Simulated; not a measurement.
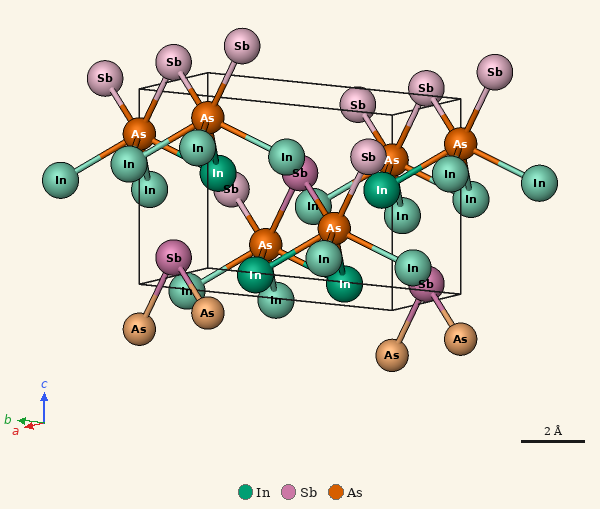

Fig. 1: The structure as given in the input (ball-and-stick view of the cell 2 times as large as that of the calculation, set on its symmetry axes, seen at an oblique angle; neighbours outside the cell are drawn fainter).

Run report: In2SbAs, geometry relaxation (part 1 of 2)

- system: In2SbAs (4 atoms in the cell)
- method: DFT PBE, scalar-relativistic, plane waves, PAW, no spin polarisation

The structure was made by a generator, so it may or may not be a known phase.

Input:
```yaml
crystal:
  lattice:
    - [3.9492210334, 0.0, 0.0]
    - [0.0, 4.8166209234, 3.1428804817]
    - [0.0, -4.8166209234, 3.1428804817]
  atoms:
    - { symbol: In, position: [0.5, 0.3740107653, 0.7264412789] }
    - { symbol: In, position: [0.5, 0.7264412789, 0.3740107653] }
    - { symbol: Sb, position: [0.5, 0.0951484037, 0.0951484037] }
    - { symbol: As, position: [0.0, 0.7697578222, 0.7697578222] }
basis:
  ecutwfc: 420
kpoints:
  mp_grid: { grid: [12, 10, 10] }
hamiltonian:
  xc: pbe
scf:
  occupations: { method: gaussian, width: 0.1 }
output:
  forces: true
  stress: true
  eigenvalues: true
  write_density: true
  write_potential: true
  elf: true
  volumetric_format: npy
relax:
  adjacent_minimum: "off"
  f_tol: 0.01
  max_steps: 80
  cell: { stress_tol: 0.05 }
```

Run on 1 thread of Intel Xeon @ 2.70GHz, 189 GiB of memory available, shared host.

Run as:
```bash
dft run input.yaml --threads 1 --pin off --max-ram 2560MiB --backend cpu --events-out ev --progress --plain --runs-dir out
```

Log:
```
Engine: dft, x86_64-unknown-linux-gnu
Pseudopotentials: kind: paw
Pseudopotential: In, paw, valence charge 13, recommended cutoff 420 eV (normal), In.paw
Pseudopotential: Sb, paw, valence charge 15, recommended cutoff 420 eV (normal), Sb.paw
Pseudopotential: As, paw, valence charge 15, recommended cutoff 420 eV (normal), As.paw
Functional definition: PBE
  parameter kappa = 0.804
  parameter beta = 0.06672455060314922
  exchange = pbe_x(kappa = kappa, mu = beta*pi^2/3)
  correlation = pbe_c(beta = beta)
Crystal: 4 atoms, lattice volume = 119.567 Å³
Basis set: ecut = 420 eV, 2359 PW (Γ), exchange–correlation on 54×80×80 points (8 copies of the dense FFT grid, shifted against one another)
Bands: 34, of which v1, the nominal top of the filled ones, is band 28 counted from 1 (27 counted from 0)
Symmetry: 4 space group operations
Space group: Amm2 (ITA 38), of the structure as read, at distance tolerance 4.9e-5 Å
k-points: 217 of 1200 (time reversal used)
Non-local potential: In, projectors of the file, l = 0: 2, l = 1: 2, l = 2: 2, l = 3: 2
Non-local potential: Sb, projectors of the file, l = 0: 2, l = 1: 2, l = 2: 2, l = 3: 2
Non-local potential: As, projectors of the file, l = 0: 2, l = 1: 2, l = 2: 3, l = 3: 1
PAW form: soft (Blöchl's): semilocal exchange-correlation on the pseudo side does not see the compensation charge
PAW one-centre angular grid: In, 590 points (default); XC on 64 Gauss nodes
PAW one-centre angular grid: Sb, 590 points (default); XC on 64 Gauss nodes
PAW one-centre angular grid: As, 590 points (default); XC on 64 Gauss nodes
Initial density: superposition of atomic densities (neutral atoms: chi_scale 0, normalization atom), corrected by the library's trained network
Initial wavefunctions: pseudopotential atomic-orbital guess
Functional: x = pbe(κ = 0.804, μ = 0.2195149727645171), c = pbe(β = 0.06672455060314922)
SCF iter   1: F=—  HF=-22535.853751 eV  |F-HF|=—  |Δ(HF+E_count)|=         —  Δρ=1.65e-3  dr2=4.23e-3  ethr=1.77e-3  ⟨swp⟩=6.7  Hψ=30423  notcnv=0
preconditioner: auto → LDOS  [metal: Δε(μ)=0.005 eV  Ē_g=12.783 eV  σ=0.100 eV  W_gap=0.03  n_scr=30 (ndim 8)  ℏωp=20.4 eV  f_vac=0.019  D(μ)=1.68/eV (n_scr^D=8)  β→1.0]
SCF iter   2: F=—  HF=-22535.851678 eV  |F-HF|=—  |Δ(HF+E_count)|=   2.07e-3  Δρ=1.19e-3  dr2=1.71e-3  ethr=7.55e-6  ⟨swp⟩=2.0  Hψ=15356  notcnv=0
SCF iter   3: F=—  HF=-22535.851067 eV  |F-HF|=—  |Δ(HF+E_count)|=   6.11e-4  Δρ=2.60e-4  dr2=1.15e-4  ethr=3.04e-6  ⟨swp⟩=2.0  Hψ=12125  notcnv=0
SCF iter   4: F=—  HF=-22535.851057 eV  |F-HF|=—  |Δ(HF+E_count)|=   1.07e-5  Δρ=7.90e-5  dr2=7.64e-6  ethr=2.05e-7  ⟨swp⟩=2.0  Hψ=13117  notcnv=0
SCF iter   5: F=—  HF=-22535.851071 eV  |F-HF|=—  |Δ(HF+E_count)|=   1.40e-5  Δρ=2.36e-5  dr2=1.28e-6  ethr=1.36e-8  ⟨swp⟩=2.0  Hψ=12371  notcnv=0
SCF iter   6: F=-22535.851071 eV  HF=-22535.851071 eV  |F-HF|=9.50e-9  |Δ(HF+E_count)|=   1.10e-7  Δρ=6.73e-6  dr2=6.52e-8  ethr=1.79e-10  ⟨swp⟩=10.9  Hψ=58629  notcnv=0
SCF 1 converged in 6 iterations: F = -22535.851071 eV  dr2 = 6.52e-8
  greatest PAW one-centre occupation: 0.999 electrons in one spin orbital (limit 2), on the As atom at site 3 (counted from 0), in its partial waves of l = 2
relax step   1: F+E_penalty+E_count = -22535.85107078 eV  Δ(F+E_penalty+E_count) = +0.000e0 eV  max|allowed force component| = 1.429e-1 eV/Å  Δτ_max = 0.0000 Å  P = +0.106 GPa  Ω = 119.567 Å³  (6 SCF iters, dr2 threshold 1.00e-7 eV, accepted)
Crystal: 4 atoms, lattice volume = 118.531 Å³
Basis set: ecut = 420 eV, 2343 PW (Γ), exchange–correlation on 54×80×80 points (8 copies of the dense FFT grid, shifted against one another)
Initial density: handed on by an earlier stage of this run
Initial wavefunctions: those handed on with the density
iter 1 solved again at ethr=4.51e-6 eV; its pass at ethr=3.10e-3 eV (dr2=2.53e-3 eV) is discarded
SCF iter   1: F=—  HF=-22535.872974 eV  |F-HF|=—  |Δ(HF+E_count)|=         —  Δρ=1.43e-3  dr2=2.62e-3  ethr=4.51e-6  ⟨swp⟩=2.1  Hψ=43860  notcnv=0
preconditioner: auto → LDOS  [metal: Δε(μ)=0.012 eV  Ē_g=12.783 eV  σ=0.100 eV  W_gap=0.07  n_scr=30 (ndim 8)  ℏωp=20.5 eV  f_vac=0.011  D(μ)=1.83/eV (n_scr^D=8)  β→1.0]
SCF iter   2: F=—  HF=-22535.872698 eV  |F-HF|=—  |Δ(HF+E_count)|=   2.75e-4  Δρ=9.12e-4  dr2=1.29e-3  ethr=4.51e-6  ⟨swp⟩=2.0  Hψ=12396  notcnv=0
SCF iter   3: F=—  HF=-22535.872278 eV  |F-HF|=—  |Δ(HF+E_count)|=   4.21e-4  Δρ=2.19e-4  dr2=8.81e-5  ethr=2.30e-6  ⟨swp⟩=2.0  Hψ=12389  notcnv=0
SCF iter   4: F=—  HF=-22535.872264 eV  |F-HF|=—  |Δ(HF+E_count)|=   1.31e-5  Δρ=4.86e-5  dr2=3.55e-6  ethr=1.57e-7  ⟨swp⟩=2.0  Hψ=12187  notcnv=0
SCF iter   5: F=—  HF=-22535.872265 eV  |F-HF|=—  |Δ(HF+E_count)|=   1.93e-7  Δρ=1.60e-5  dr2=5.06e-7  ethr=7.14e-10  ⟨swp⟩=12.0  Hψ=70815  notcnv=0
SCF iter   6: F=-22535.872264 eV  HF=-22535.872264 eV  |F-HF|=7.25e-9  |Δ(HF+E_count)|=   2.23e-7  Δρ=3.92e-6  dr2=2.17e-8  ethr=7.14e-10  ⟨swp⟩=9.7  Hψ=58607  notcnv=0
SCF 2 converged in 6 iterations: F = -22535.872264 eV  dr2 = 2.17e-8
  Residual-converged pass: ⟨swp⟩=1.0  Hψ=8246  notcnv=0  max |occ|·‖R‖ = 7.1e-9 eV (tolerance 1.0e-8 eV)  dr2=2.17e-8  dr2_onsite=1.18e-9  max |Δocc| = 7.2e-11
relax step   2: F+E_penalty+E_count = -22535.87226442 eV  Δ(F+E_penalty+E_count) = -2.119e-2 eV  max|allowed force component| = 6.105e-2 eV/Å  Δτ_max = 0.0537 Å  P = -0.195 GPa  Ω = 118.531 Å³  energy of the carried Pulay correction = +2.085e-4 eV  (6 SCF iters, dr2 threshold 4.00e-7 eV, accepted)
Crystal: 4 atoms, lattice volume = 117.180 Å³
Basis set: ecut = 420 eV, 2307 PW (Γ), exchange–correlation on 54×80×80 points (8 copies of the dense FFT grid, shifted against one another)
iter 1 solved again at ethr=1.98e-6 eV; its pass at ethr=3.10e-3 eV (dr2=1.11e-3 eV) is discarded
SCF iter   1: F=—  HF=-22535.878200 eV  |F-HF|=—  |Δ(HF+E_count)|=         —  Δρ=7.53e-4  dr2=1.11e-3  ethr=1.98e-6  ⟨swp⟩=2.0  Hψ=43474  notcnv=0
preconditioner: auto → Kerker (q_TF=auto, 2.412 Å⁻¹)  [metal: Δε(μ)=0.025 eV  Ē_g=12.811 eV  σ=0.100 eV  W_gap=0.14  n_scr=30 (ndim 8)  ℏωp=20.6 eV  f_vac=0.007  D(μ)=1.91/eV (n_scr^D=8)]
SCF iter   2: F=—  HF=-22535.878009 eV  |F-HF|=—  |Δ(HF+E_count)|=   1.91e-4  Δρ=4.16e-4  dr2=4.20e-4  ethr=1.98e-6  ⟨swp⟩=1.0  Hψ=7378  notcnv=0
SCF iter   3: F=—  HF=-22535.877924 eV  |F-HF|=—  |Δ(HF+E_count)|=   8.55e-5  Δρ=1.07e-4  dr2=3.58e-5  ethr=7.49e-7  ⟨swp⟩=2.9  Hψ=13611  notcnv=0
SCF iter   4: F=—  HF=-22535.877920 eV  |F-HF|=—  |Δ(HF+E_count)|=   3.90e-6  Δρ=4.91e-5  dr2=6.38e-6  ethr=6.38e-8  ⟨swp⟩=2.0  Hψ=13463  notcnv=0
SCF iter   5: F=—  HF=-22535.877918 eV  |F-HF|=—  |Δ(HF+E_count)|=   1.59e-6  Δρ=2.50e-5  dr2=1.53e-6  ethr=1.14e-8  ⟨swp⟩=2.0  Hψ=13433  notcnv=0
SCF iter   6: F=-22535.877919 eV  HF=-22535.877918 eV  |F-HF|=6.08e-8  |Δ(HF+E_count)|=   4.03e-7  Δρ=9.11e-6  dr2=1.82e-7  ethr=7.14e-10  ⟨swp⟩=10.3  Hψ=57323  notcnv=0
SCF 3 converged in 6 iterations: F = -22535.877919 eV  dr2 = 1.82e-7
relax step   3: F+E_penalty+E_count = -22535.87791855 eV  Δ(F+E_penalty+E_count) = -5.654e-3 eV  max|allowed force component| = 4.640e-2 eV/Å  Δτ_max = 0.0166 Å  P = +0.024 GPa  Ω = 117.180 Å³  energy of the carried Pulay correction = +4.829e-4 eV  (6 SCF iters, dr2 threshold 4.00e-7 eV, accepted)
Crystal: 4 atoms, lattice volume = 117.296 Å³
iter 1 solved again at ethr=5.69e-7 eV; its pass at ethr=3.10e-3 eV (dr2=3.19e-4 eV) is discarded
SCF iter   1: F=—  HF=-22535.878862 eV  |F-HF|=—  |Δ(HF+E_count)|=         —  Δρ=4.25e-4  dr2=2.68e-4  ethr=5.69e-7  ⟨swp⟩=3.0  Hψ=42005  notcnv=0
preconditioner: auto → Kerker (q_TF=auto, 2.412 Å⁻¹)  [metal: Δε(μ)=0.021 eV  Ē_g=12.808 eV  σ=0.100 eV  W_gap=0.12  n_scr=30 (ndim 8)  ℏωp=20.6 eV  f_vac=0.006  D(μ)=1.95/eV (n_scr^D=8)]
SCF iter   2: F=—  HF=-22535.878819 eV  |F-HF|=—  |Δ(HF+E_count)|=   4.26e-5  Δρ=2.34e-4  dr2=9.98e-5  ethr=4.79e-7  ⟨swp⟩=1.0  Hψ=7378  notcnv=0
SCF iter   3: F=—  HF=-22535.878806 eV  |F-HF|=—  |Δ(HF+E_count)|=   1.33e-5  Δρ=5.19e-5  dr2=6.65e-6  ethr=1.78e-7  ⟨swp⟩=2.1  Hψ=11169  notcnv=0
SCF iter   4: F=—  HF=-22535.878805 eV  |F-HF|=—  |Δ(HF+E_count)|=   4.22e-7  Δρ=1.56e-5  dr2=9.58e-7  ethr=1.19e-8  ⟨swp⟩=2.3  Hψ=13163  notcnv=0
SCF iter   5: F=—  HF=-22535.878805 eV  |F-HF|=—  |Δ(HF+E_count)|=  1.75e-10  Δρ=8.51e-6  dr2=2.27e-7  ethr=1.71e-9  ⟨swp⟩=2.0  Hψ=13472  notcnv=0
SCF iter   6: F=-22535.878805 eV  HF=-22535.878805 eV  |F-HF|=1.00e-9  |Δ(HF+E_count)|=   7.71e-8  Δρ=4.88e-6  dr2=5.39e-8  ethr=2.40e-10  ⟨swp⟩=9.3  Hψ=56769  notcnv=0
SCF 4 converged in 6 iterations: F = -22535.878805 eV  dr2 = 5.39e-8
relax step   4: F+E_penalty+E_count = -22535.87880510 eV  Δ(F+E_penalty+E_count) = -8.865e-4 eV  max|allowed force component| = 1.240e-2 eV/Å  Δτ_max = 0.0095 Å  P = +0.031 GPa  Ω = 117.296 Å³  energy of the carried Pulay correction = +4.593e-4 eV  (6 SCF iters, dr2 threshold 1.35e-7 eV, accepted)
Crystal: 4 atoms, lattice volume = 117.595 Å³
Basis set: ecut = 420 eV, 2323 PW (Γ), exchange–correlation on 54×80×80 points (8 copies of the dense FFT grid, shifted against one another)
iter 1 solved again at ethr=7.63e-8 eV; its pass at ethr=3.10e-3 eV (dr2=4.27e-5 eV) is discarded
SCF iter   1: F=—  HF=-22535.878888 eV  |F-HF|=—  |Δ(HF+E_count)|=         —  Δρ=1.55e-4  dr2=3.18e-5  ethr=7.63e-8  ⟨swp⟩=3.0  Hψ=41559  notcnv=0
preconditioner: auto → Kerker (q_TF=auto, 2.411 Å⁻¹)  [metal: Δε(μ)=0.006 eV  Ē_g=12.798 eV  σ=0.100 eV  W_gap=0.04  n_scr=30 (ndim 8)  ℏωp=20.5 eV  f_vac=0.006  D(μ)=1.99/eV (n_scr^D=8)]
SCF iter   2: F=—  HF=-22535.878886 eV  |F-HF|=—  |Δ(HF+E_count)|=   1.53e-6  Δρ=1.01e-4  dr2=1.43e-5  ethr=5.67e-8  ⟨swp⟩=1.0  Hψ=7379  notcnv=0
SCF iter   3: F=—  HF=-22535.878885 eV  |F-HF|=—  |Δ(HF+E_count)|=   1.28e-6  Δρ=1.50e-5  dr2=4.78e-7  ethr=2.55e-8  ⟨swp⟩=2.0  Hψ=8801  notcnv=0
SCF iter   4: F=—  HF=-22535.878885 eV  |F-HF|=—  |Δ(HF+E_count)|=   4.97e-8  Δρ=6.43e-6  dr2=9.75e-8  ethr=8.54e-10  ⟨swp⟩=2.3  Hψ=13382  notcnv=0
SCF iter   5: F=—  HF=-22535.878885 eV  |F-HF|=—  |Δ(HF+E_count)|=   5.88e-9  Δρ=2.66e-6  dr2=2.31e-8  ethr=1.74e-10  ⟨swp⟩=2.0  Hψ=13463  notcnv=0
SCF iter   6: F=-22535.878885 eV  HF=-22535.878885 eV  |F-HF|=9.06e-10  |Δ(HF+E_count)|=   5.25e-9  Δρ=1.44e-6  dr2=6.27e-9  ethr=2.95e-11  ⟨swp⟩=8.0  Hψ=46000  notcnv=0
SCF 5 converged in 6 iterations: F = -22535.878885 eV  dr2 = 6.27e-9
relax step   5: F+E_penalty+E_count = -22535.87888525 eV  Δ(F+E_penalty+E_count) = -8.016e-5 eV  max|allowed force component| = 2.045e-3 eV/Å  Δτ_max = 0.0015 Å  P = -0.022 GPa  Ω = 117.595 Å³  energy of the carried Pulay correction = +3.982e-4 eV  (6 SCF iters, dr2 threshold 1.65e-8 eV, accepted)
Initial wavefunctions: pseudopotential atomic-orbital guess (no wavefunctions were taken with the density)
iter 1 solved again at ethr=2.61e-7 eV; its pass at ethr=3.10e-3 eV (dr2=1.46e-4 eV) is discarded
SCF iter   1: F=—  HF=-22535.878485 eV  |F-HF|=—  |Δ(HF+E_count)|=         —  Δρ=5.13e-5  dr2=4.51e-7  ethr=2.61e-7  ⟨swp⟩=3.0  Hψ=49996  notcnv=0
preconditioner: auto → Kerker (q_TF=auto, 2.411 Å⁻¹)  [metal: Δε(μ)=0.006 eV  Ē_g=12.797 eV  σ=0.100 eV  W_gap=0.04  n_scr=30 (ndim 8)  ℏωp=20.5 eV  f_vac=0.006  D(μ)=1.99/eV (n_scr^D=8)]
SCF iter   2: F=—  HF=-22535.878489 eV  |F-HF|=—  |Δ(HF+E_count)|=   4.00e-6  Δρ=2.74e-5  dr2=1.35e-7  ethr=8.06e-10  ⟨swp⟩=2.3  Hψ=13668  notcnv=0
SCF iter   3: F=—  HF=-22535.878490 eV  |F-HF|=—  |Δ(HF+E_count)|=   7.93e-7  Δρ=2.76e-6  dr2=3.89e-9  ethr=2.41e-10  ⟨swp⟩=2.0  Hψ=11211  notcnv=0
SCF iter   4: F=—  HF=-22535.878490 eV  |F-HF|=—  |Δ(HF+E_count)|=   2.70e-9  Δρ=6.89e-7  dr2=8.67e-10  ethr=6.95e-12  ⟨swp⟩=2.0  Hψ=13476  notcnv=0
SCF iter   5: F=—  HF=-22535.878490 eV  |F-HF|=—  |Δ(HF+E_count)|=  3.64e-11  Δρ=3.10e-7  dr2=3.15e-10  ethr=1.55e-12  ⟨swp⟩=2.0  Hψ=13255  notcnv=0
SCF iter   6: F=—  HF=-22535.878490 eV  |F-HF|=—  |Δ(HF+E_count)|=  5.46e-11  Δρ=1.50e-7  dr2=8.48e-11  ethr=1.00e-12  ⟨swp⟩=1.2  Hψ=7424  notcnv=0
SCF iter   7: F=-22535.878490 eV  HF=-22535.878490 eV  |F-HF|=3.64e-12  |Δ(HF+E_count)|=  7.28e-12  Δρ=4.89e-8  dr2=6.89e-12  ethr=1.00e-12  ⟨swp⟩=6.0  Hψ=31984  notcnv=0
SCF 6 converged in 7 iterations: F = -22535.878490 eV  dr2 = 6.89e-12
relax step   6: F+E_penalty+E_count = -22535.87848985 eV  Δ(F+E_penalty+E_count) = +3.954e-4 eV  max|allowed force component| = 2.036e-3 eV/Å  Δτ_max = 0.0000 Å  P = -0.024 GPa  Ω = 117.595 Å³  stress off target by 3.78e-2 GPa  SCF on the basis re-selected at this cell (its energy is not comparable with the rows above)  (7 SCF iters)
```

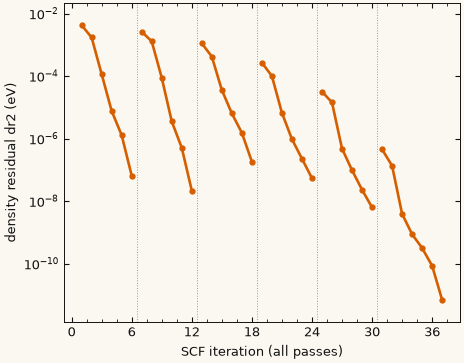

Fig. 2: Convergence of the self-consistent field: density residual dr2 against the SCF iteration. The dotted lines part the SCF passes of the relaxation: geometry steps, rejected trials and re-solves on a re-selected basis. The 6 passes take 6 to 7 iterations each, 37 in all.

The PBE cell relaxation behind this (4 atoms in its input) took 10 min (wall time) on one thread of Intel Xeon at 2.7 GHz. The machine was shared with other jobs. The program was a development build.
